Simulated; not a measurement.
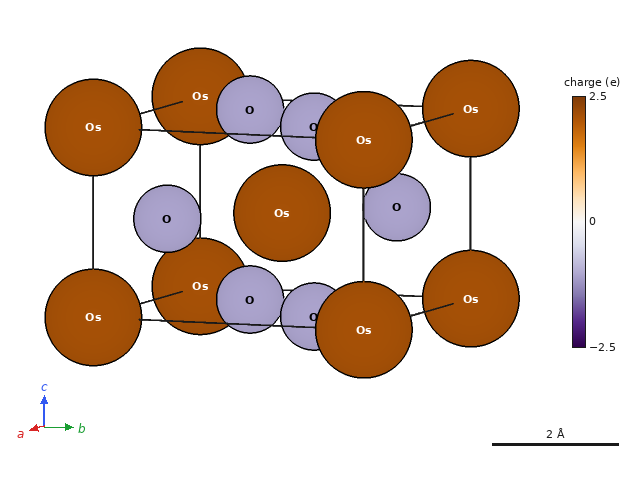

Shown here is a spheres-only view of the crystal, taken slightly off an axis. One simulation cell is framed, with atoms on its boundary repeated. The atoms of this OsO2 cell are coloured by their Bader charge.

All computed values are from the program, DFT, PAW plane waves, r2SCAN+U. Settings: plane-wave cutoff 500 eV, k-grid 5×5×8, Fermi-Dirac smearing of 0.022 eV, U_eff = 2.63 eV on Os d, collinear spins. The state is antiferromagnetic.

Give the charges by element.

Answer. Most positive: Os; most negative: O. Charges: about Os +2.1 e; O -1.1 e.

Provenance: a generated cell, made by putting these elements into a known structure type (the compound may or may not exist in this form); not relaxed. It went into a calculation with the program.

Time and hardware: the run behind this (6 atoms in its input) took 3.3 min (wall time) on one thread (processor not recorded). The program was a development build.
